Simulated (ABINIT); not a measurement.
# Run report: Ga, band-structure run (part 3 of 3)

Ga (Pm-3m, 1 atom in the cell); Kohn-Sham DFT of a periodic cell, PBE, JTH PAW PBE v2.0, no spin polarisation (ABINIT 10.8.3); cutoff 462.59 eV, 10×10×10 k-mesh, fermi-dirac of 0.05 eV. The structure was built on a prototype by a generator; it need not be a known phase.

Geometry of the input (Å; fractional positions):
```
2.7165  0.0000  0.0000
0.0000  2.7165  0.0000
0.0000  0.0000  2.7165
Ga 0.0000  0.0000  0.0000
```

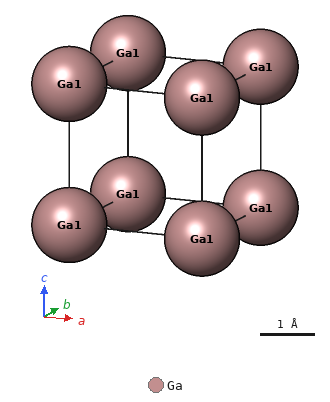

Figure 1. The structure as given in the input (spheres-only view of the cell of the calculation, seen slightly off an axis; atoms are numbered from 1 in the order of the input).

Log, continued:
```
  3.03E-12  2.11E-12  8.86E-12  5.46E-12  7.54E-12  3.24E-12  4.62E-12  5.10E-12
  4.34E-12  5.52E-12  2.58E-12  4.57E-12  2.04E-12  1.21E-11  2.71E-11  7.95E-07
  1.53E-04
 -3.6921E-01 -3.6876E-01 -3.6876E-01 -3.5579E-01 -3.5579E-01  1.1831E-01
  2.7255E-01  2.7255E-01  3.6533E-01  5.1465E-01  5.3564E-01  5.3564E-01
  7.1435E-01  1.4427E+00  1.4427E+00  1.5652E+00  1.6064E+00
 Non-SCF case, kpt   26 (  0.44444  0.44444  0.44444), residuals and eigenvalues=
  4.08E-12  2.42E-12  6.29E-12  4.59E-12  6.41E-12  4.58E-12  1.15E-12  6.36E-12
  4.34E-12  1.25E-12  1.55E-12  1.73E-12  6.76E-12  3.83E-09  8.97E-08  2.05E-04
  7.85E-04
 -3.7016E-01 -3.7003E-01 -3.7003E-01 -3.5351E-01 -3.5351E-01  2.0671E-01
  2.7306E-01  2.7306E-01  3.5659E-01  4.7237E-01  4.9333E-01  4.9333E-01
  5.9869E-01  1.6012E+00  1.6012E+00  1.7000E+00  1.7099E+00
 Non-SCF case, kpt   27 (  0.50000  0.50000  0.50000), residuals and eigenvalues=
  9.55E-12  1.31E-12  2.45E-12  5.78E-12  4.89E-12  4.49E-12  5.43E-12  3.88E-12
  5.66E-12  2.82E-12  2.44E-12  5.78E-12  4.08E-12  4.57E-07  1.43E-05  1.05E-04
  5.74E-04
 -3.7048E-01 -3.7048E-01 -3.7048E-01 -3.5270E-01 -3.5270E-01  2.7427E-01
  2.7427E-01  2.7427E-01  3.1624E-01  4.7816E-01  4.7816E-01  4.7816E-01
  5.3954E-01  1.7024E+00  1.7024E+00  1.7025E+00  1.7962E+00
 Non-SCF case, kpt   28 (  0.42857  0.50000  0.42857), residuals and eigenvalues=
  2.14E-12  4.45E-12  1.65E-12  3.98E-12  4.91E-12  1.17E-12  2.67E-12  1.77E-12
  3.22E-12  2.22E-12  6.71E-12  4.03E-12  1.91E-12  2.01E-07  6.29E-05  3.86E-05
  5.55E-04
 -3.7026E-01 -3.7012E-01 -3.6973E-01 -3.5400E-01 -3.5317E-01  2.0896E-01
  2.5200E-01  2.8362E-01  3.6495E-01  4.6162E-01  4.8493E-01  5.1598E-01
  6.0058E-01  1.5755E+00  1.6401E+00  1.6529E+00  1.6735E+00
 Non-SCF case, kpt   29 (  0.35714  0.50000  0.35714), residuals and eigenvalues=
  1.08E-12  2.32E-12  1.97E-12  6.27E-12  4.06E-12  4.99E-12  5.86E-12  9.60E-13
  2.38E-12  3.46E-12  1.43E-12  1.69E-12  3.91E-12  2.47E-11  8.70E-09  1.68E-08
  7.49E-09
 -3.6958E-01 -3.6910E-01 -3.6768E-01 -3.5752E-01 -3.5452E-01  1.3151E-01
  2.0079E-01  3.1120E-01  4.0535E-01  4.6815E-01  5.0531E-01  6.1666E-01
  7.1189E-01  1.3999E+00  1.4987E+00  1.5060E+00  1.5085E+00
 Non-SCF case, kpt   30 (  0.28571  0.50000  0.28571), residuals and eigenvalues=
  2.40E-12  2.08E-12  9.87E-12  2.93E-12  2.55E-12  1.35E-12  9.99E-12  8.83E-12
  1.05E-12  8.68E-12  3.89E-12  4.06E-12  3.09E-12  7.97E-12  3.56E-10  1.54E-10
  1.91E-09
 -3.6842E-01 -3.6763E-01 -3.6491E-01 -3.6234E-01 -3.5666E-01  6.5675E-02
  1.4471E-01  3.5583E-01  4.4385E-01  5.0097E-01  5.3955E-01  7.4939E-01
  8.4609E-01  1.2334E+00  1.3395E+00  1.3427E+00  1.3496E+00
 Non-SCF case, kpt   31 (  0.21429  0.50000  0.21429), residuals and eigenvalues=
  6.86E-12  5.63E-12  3.95E-12  9.76E-12  4.04E-12  9.61E-12  2.60E-12  2.24E-12
  6.36E-12  1.34E-12  3.55E-12  1.48E-12  1.82E-12  2.62E-12  7.64E-12  6.22E-12
  4.24E-12
 -3.6736E-01 -3.6684E-01 -3.6602E-01 -3.6215E-01 -3.5926E-01  1.4391E-02
  9.5661E-02  4.1593E-01  4.9070E-01  5.5307E-01  5.8795E-01  8.9655E-01
  9.9783E-01  1.0798E+00  1.1877E+00  1.1909E+00  1.2060E+00
 Non-SCF case, kpt   32 (  0.14286  0.50000  0.14286), residuals and eigenvalues=
  6.92E-12  2.39E-12  2.33E-12  1.89E-12  9.32E-12  1.93E-12  2.44E-12  7.68E-12
  2.88E-12  3.03E-12  4.23E-12  6.08E-12  2.56E-12  4.01E-12  3.06E-12  4.38E-12
  3.67E-12
 -3.7164E-01 -3.6513E-01 -3.6459E-01 -3.6228E-01 -3.5953E-01 -2.1730E-02
  5.8375E-02  4.8955E-01  5.4657E-01  6.2148E-01  6.5086E-01  9.4055E-01
  1.0024E+00  1.0455E+00  1.0530E+00  1.1359E+00  1.1683E+00
 Non-SCF case, kpt   33 (  0.07143  0.50000  0.07143), residuals and eigenvalues=
  5.24E-12  4.86E-12  5.37E-12  2.12E-12  2.19E-12  5.99E-12  5.64E-12  4.41E-12
  4.26E-12  6.84E-12  7.71E-12  2.77E-12  6.87E-12  7.73E-12  2.93E-12  1.94E-08
  2.68E-06
 -3.7446E-01 -3.6429E-01 -3.6377E-01 -3.6360E-01 -3.5813E-01 -4.3004E-02
  3.5153E-02  5.7274E-01  6.0359E-01  7.0429E-01  7.2853E-01  8.1842E-01
  9.2083E-01  9.2998E-01  9.3921E-01  1.2736E+00  1.3484E+00
 Non-SCF case, kpt   34 (  0.00000  0.50000  0.00000), residuals and eigenvalues=
  4.08E-12  3.72E-12  3.35E-12  1.75E-12  6.43E-12  6.35E-12  7.87E-12  2.20E-12
  5.48E-12  7.52E-12  1.67E-12  7.82E-12  9.43E-12  9.20E-12  7.15E-12  1.87E-06
  3.94E-05
 -3.7545E-01 -3.6507E-01 -3.6325E-01 -3.6325E-01 -3.5764E-01 -5.0005E-02
  2.7267E-02  6.3299E-01  6.3299E-01  7.4526E-01  7.8222E-01  8.1458E-01
  8.2875E-01  8.2875E-01  8.9774E-01  1.4245E+00  1.4247E+00

--- !ResultsGS
iteration_state: {dtset: 2, }
comment   : Summary of ground state results
lattice_vectors:
- [  5.1334032,   0.0000000,   0.0000000, ]
- [  0.0000000,   5.1334032,   0.0000000, ]
- [  0.0000000,   0.0000000,   5.1334032, ]
lattice_lengths: [   5.13340,    5.13340,    5.13340, ]
lattice_angles: [ 90.000,  90.000,  90.000, ] # degrees, (23, 13, 12)
lattice_volume:   1.3527456E+02
convergence: {deltae:  0.000E+00, res2:  0.000E+00, residm:  9.993E-12, diffor:  0.000E+00, }
etotal    :  -7.90744115E+01
entropy   :   0.00000000E+00
fermie    :   1.78399447E-01
cartesian_stress_tensor: null
pressure_GPa: null
xred      :
- [  0.0000E+00,   0.0000E+00,   0.0000E+00, Ga]
cartesian_forces: null
force_length_stats: {min: null, max: null, mean: null, }
...

 Integrated electronic density in atomic spheres:
 ------------------------------------------------
 Atom  Sphere_radius  Integrated_density
    1        2.10359         11.01209727

================================================================================

 ----iterations are completed or convergence reached----

 Mean square residual over all n,k,spin=   42.909E-13; max=  99.934E-13
 reduced coordinates (array xred) for    1 atoms
       0.000000000000      0.000000000000      0.000000000000

 cartesian coordinates (angstrom) at end:
    1      0.00000000000000     0.00000000000000     0.00000000000000
 length scales=  1.000000000000  1.000000000000  1.000000000000 bohr
              =  0.529177210544  0.529177210544  0.529177210544 angstroms
 Eigenvalues (   eV  ) for nkpt=  34  k points:
 kpt#   1, nband= 17, wtk=  1.00000, kpt=  0.0000  0.0000  0.0000 (reduced coord)
 -10.25602  -10.25602   -9.74385   -9.74385   -9.74385   -5.72172   13.79568   13.79568
  13.79568   16.65312   16.65312   19.18412   34.55162   34.55162   34.55162   35.75185
  35.75330
 kpt#   2, nband= 17, wtk=  1.00000, kpt=  0.0000  0.1000  0.0000 (reduced coord)
 -10.25224  -10.22277   -9.75749   -9.75749   -9.74270   -5.51882   11.28681   14.00574
  14.00574   16.82464   18.14017   20.69178   31.80940   31.87813   31.87813   33.38166
  35.31205
 kpt#   3, nband= 17, wtk=  1.00000, kpt=  0.0000  0.2000  0.0000 (reduced coord)
 -10.24233  -10.13840   -9.79290   -9.79290   -9.73958   -4.90547    7.96240   14.61758
  14.61758   17.33953   18.90362   24.61947   28.59093   28.59093   28.62045   30.67499
  35.90231
 kpt#   4, nband= 17, wtk=  1.00000, kpt=  0.0000  0.3000  0.0000 (reduced coord)
 -10.23009  -10.03905   -9.83636   -9.83636   -9.73585   -3.87974    4.91027   15.56249
  15.56249   18.19445   19.70784   25.73336   25.73336   25.81942   27.00628   30.46104
  36.86886
 kpt#   5, nband= 17, wtk=  1.00000, kpt=  0.0000  0.4000  0.0000 (reduced coord)
 -10.22013   -9.96249   -9.87118   -9.87118   -9.73291   -2.49039    2.28574   16.63954
  16.63954   19.34955   20.67309   23.48892   23.51537   23.51537   25.37887   35.05997
  38.04714
 kpt#   6, nband= 17, wtk=  1.00000, kpt=  0.0000  0.5000  0.0000 (reduced coord)
 -10.21641   -9.93416   -9.88458   -9.88458   -9.73178   -1.36072    0.74197   17.22465
  17.22465   20.27965   21.28524   22.16594   22.55142   22.55142   24.42888   38.76279
  38.76929
 kpt#   7, nband= 17, wtk=  1.00000, kpt=  0.1000  0.5000  0.0000 (reduced coord)
 -10.19212   -9.91202   -9.90945   -9.88262   -9.74453   -1.17383    0.95163   14.96715
  17.44187   18.34611   21.66577   21.95693   22.73097   25.76259   26.30282   35.70643
  36.84888
 kpt#   8, nband= 17, wtk=  1.00000, kpt=  0.2000  0.5000  0.0000 (reduced coord)
 -10.14130   -9.97331   -9.87749   -9.84208   -9.77784   -0.60364    1.56053   11.73999
  15.06638   18.07346   22.53566   22.71989   23.26902   29.16841   30.81062   32.40710
  34.24605
 kpt#   9, nband= 17, wtk=  1.00000, kpt=  0.3000  0.5000  0.0000 (reduced coord)
 -10.09877  -10.04943   -9.87112   -9.81871   -9.73671    0.37153    2.49963    8.70697
  12.23494   19.04483   23.47237   23.62074   24.15984   29.53448   30.54800   31.94743
  32.58133
 kpt#  10, nband= 17, wtk=  1.00000, kpt=  0.4000  0.5000  0.0000 (reduced coord)
 -10.10898  -10.07454   -9.86608   -9.85158   -9.64296    1.76187    3.57861    6.03686
  10.03107   20.14272   24.62739   24.64696   25.36126   27.30297   28.80756   29.57189
  30.24249
 kpt#  11, nband= 17, wtk=  1.00000, kpt=  0.5000  0.5000  0.0000 (reduced coord)
 -10.13139  -10.06678   -9.86419   -9.86419   -9.60603    3.18821    4.17715    4.17715
   9.05952   20.73175   25.34811   25.34811   26.33759   26.33759   27.78399   28.20340
  29.12497
 kpt#  12, nband= 17, wtk=  1.00000, kpt=  0.4286  0.4286  0.0000 (reduced coord)
 -10.10858  -10.07443   -9.85910   -9.85812   -9.64416    1.48028    4.42577    5.38076
  10.13808   20.07697   23.97092   25.56799   26.03772   26.51434   28.28628   29.76527
  30.51827
 kpt#  13, nband= 17, wtk=  1.00000, kpt=  0.3571  0.3571  0.0000 (reduced coord)
 -10.09788  -10.04544   -9.84469   -9.84131   -9.74708   -0.59729    5.15885    6.45169
  12.86523   18.61457   22.07600   26.22589   26.33659   27.04645   28.63331   32.74875
  33.49233
 kpt#  14, nband= 17, wtk=  1.00000, kpt=  0.2857  0.2857  0.0000 (reduced coord)
 -10.13230   -9.96025   -9.88635   -9.82235   -9.81705   -2.40889    6.34405    7.55853
  16.39700   17.04050   20.50548   27.31621   27.32231   27.93902   28.60785   29.97687
  33.19215
 kpt#  15, nband= 17, wtk=  1.00000, kpt=  0.2143  0.2143  0.0000 (reduced coord)
 -10.17357  -10.02974   -9.87299   -9.79571   -9.79042   -3.85291    7.94089    8.94070
  15.67623   18.84448   20.79229   25.78607   26.72851   28.83365   28.83433   29.19858
  32.13136
 kpt#  16, nband= 17, wtk=  1.00000, kpt=  0.1429  0.1429  0.0000 (reduced coord)
 -10.21407  -10.14999   -9.80214   -9.76977   -9.76638   -4.89225    9.90366   10.64222
  14.64709   18.07512   21.99444   22.66270   26.02186   30.75501   30.80102   30.82872
  32.97064
 kpt#  17, nband= 17, wtk=  1.00000, kpt=  0.0714  0.0714  0.0000 (reduced coord)
 -10.24455  -10.22873   -9.75828   -9.75072   -9.74977   -5.51494   12.13871   12.55042
  14.01076   17.31185   18.67122   20.28988   30.49031   32.80888   33.01705   33.18351
  34.30811
 kpt#  18, nband= 17, wtk=  1.00000, kpt=  0.0000  0.0000  0.0000 (reduced coord)
 -10.25602  -10.25602   -9.74385   -9.74385   -9.74385   -5.72172   13.79568   13.79568
  13.79568   16.65312   16.65312   19.18412   34.55162   34.55162   34.55162   35.75185
  35.75330
 kpt#  19, nband= 17, wtk=  1.00000, kpt=  0.0556  0.0556  0.0556 (reduced coord)
 -10.23828  -10.23828   -9.75291   -9.75183   -9.75183   -5.53418   12.70189   12.70189
  13.20650   18.08330   18.08330   20.09501   31.39806   31.39806   32.51148   34.74055
  35.62821
 kpt#  20, nband= 17, wtk=  1.00000, kpt=  0.1111  0.1111  0.1111 (reduced coord)
 -10.18654  -10.18654   -9.78114   -9.77542   -9.77542   -4.97016   11.12156   11.12156
  12.10497   20.67159   20.67159   21.98917   27.65280   27.65280   29.29141   35.30843
  36.27602
 kpt#  21, nband= 17, wtk=  1.00000, kpt=  0.1667  0.1667  0.1667 (reduced coord)
 -10.10532  -10.10532   -9.82745   -9.81336   -9.81336   -4.02895    9.76268    9.76268
  11.09939   22.87874   23.60303   23.60303   24.35577   24.35577   27.92139   36.23722
  37.35098
 kpt#  22, nband= 17, wtk=  1.00000, kpt=  0.2222  0.2222  0.2222 (reduced coord)
 -10.00347  -10.00347   -9.88661   -9.86269   -9.86269   -2.71607    8.71253    8.71253
  10.36722   20.94451   21.17266   21.17266   27.16040   27.16040   29.93712   32.99898
  37.54733
 kpt#  23, nband= 17, wtk=  1.00000, kpt=  0.2778  0.2778  0.2778 (reduced coord)
  -9.94877   -9.93205   -9.93205   -9.87820   -9.87820   -1.04644    7.98559    7.98559
   9.95046   18.39145   18.53346   18.53346   27.67611   30.90525   30.90525   34.01879
  39.23312
 kpt#  24, nband= 17, wtk=  1.00000, kpt=  0.3333  0.3333  0.3333 (reduced coord)
 -10.00448   -9.98435   -9.98435   -9.77395   -9.77395    0.95106    7.56884    7.56884
   9.84041   16.01342   16.31419   16.31419   23.32683   34.96181   34.96181   38.09090
  41.28451
 kpt#  25, nband= 17, wtk=  1.00000, kpt=  0.3889  0.3889  0.3889 (reduced coord)
 -10.04684  -10.03453  -10.03453   -9.68141   -9.68141    3.21935    7.41643    7.41643
   9.94114   14.00425   14.57563   14.57563   19.43849   39.25909   39.25909   42.59138
  43.71232
 kpt#  26, nband= 17, wtk=  1.00000, kpt=  0.4444  0.4444  0.4444 (reduced coord)
 -10.07270  -10.06903  -10.06903   -9.61945   -9.61945    5.62489    7.43031    7.43031
   9.70335   12.85371   13.42409   13.42409   16.29119   43.57117   43.57118   46.25965
  46.52747
 kpt#  27, nband= 17, wtk=  1.00000, kpt=  0.5000  0.5000  0.5000 (reduced coord)
 -10.08122  -10.08122  -10.08122   -9.59736   -9.59736    7.46339    7.46339    7.46339
   8.60538   13.01130   13.01130   13.01130   14.68150   46.32467   46.32518   46.32747
  48.87801
 kpt#  28, nband= 17, wtk=  1.00000, kpt=  0.4286  0.5000  0.4286 (reduced coord)
 -10.07538  -10.07136  -10.06082   -9.63286   -9.61020    5.68612    6.85731    7.71769
   9.93080   12.56121   13.19548   14.04060   16.34251   42.87110   44.63030   44.97647
  45.53707
 kpt#  29, nband= 17, wtk=  1.00000, kpt=  0.3571  0.5000  0.3571 (reduced coord)
 -10.05692  -10.04359  -10.00519   -9.72852   -9.64705    3.57861    5.46389    8.46827
  11.03005   12.73913   13.75028   16.78022   19.37139   38.09283   40.78069   40.98067
  41.04878
 kpt#  30, nband= 17, wtk=  1.00000, kpt=  0.2857  0.5000  0.2857 (reduced coord)
 -10.02513  -10.00376   -9.92973   -9.85968   -9.70519    1.78710    3.93770    9.68276
  12.07775   13.63209   14.68185   20.39193   23.02324   33.56130   36.44928   36.53769
  36.72582
 kpt#  31, nband= 17, wtk=  1.00000, kpt=  0.2143  0.5000  0.2143 (reduced coord)
  -9.99649   -9.98215   -9.95999   -9.85462   -9.77593    0.39159    2.60306   11.31790
  13.35275   15.04993   15.99891   24.39633   27.15240   29.38421   32.31984   32.40713
  32.81643
 kpt#  32, nband= 17, wtk=  1.00000, kpt=  0.1429  0.5000  0.1429 (reduced coord)
 -10.11275   -9.93568   -9.92089   -9.85814   -9.78336   -0.59132    1.58846   13.32124
  14.87281   16.91120   17.71077   25.59360   27.27538   28.44995   28.65458   30.90836
  31.79159
 kpt#  33, nband= 17, wtk=  1.00000, kpt=  0.0714  0.5000  0.0714 (reduced coord)
 -10.18960   -9.91293   -9.89870   -9.89408   -9.74516   -1.17021    0.95656   15.58497
  16.42461   19.16483   19.82444   22.27029   25.05695   25.30611   25.55721   34.65676
  36.69272
 kpt#  34, nband= 17, wtk=  1.00000, kpt=  0.0000  0.5000  0.0000 (reduced coord)
 -10.21641   -9.93416   -9.88458   -9.88458   -9.73178   -1.36072    0.74197   17.22465
  17.22465   20.27965   21.28524   22.16594   22.55142   22.55142   24.42888   38.76279
  38.76929

== END DATASET(S) ==============================================================
================================================================================

 -outvars: echo values of variables after computation  --------
            acell      1.0000000000E+00  1.0000000000E+00  1.0000000000E+00 Bohr
           etotal1    -7.9074411485E+01
            fcart1    -0.0000000000E+00 -0.0000000000E+00 -0.0000000000E+00
            rprim      5.1334032230E+00  0.0000000000E+00  0.0000000000E+00
                       0.0000000000E+00  5.1334032230E+00  0.0000000000E+00
                       0.0000000000E+00  0.0000000000E+00  5.1334032230E+00
           strten1    -6.1326699771E-07 -6.1326699770E-07 -6.1326699770E-07
                       0.0000000000E+00  0.0000000000E+00  0.0000000000E+00
 Calculation completed.
```

The PBE band structure behind this took 8.8 s of wall time on one thread of Arm Neoverse V1. Command: `abinit run.abi > log 2>&1`. The host was shared, so the time is rough.
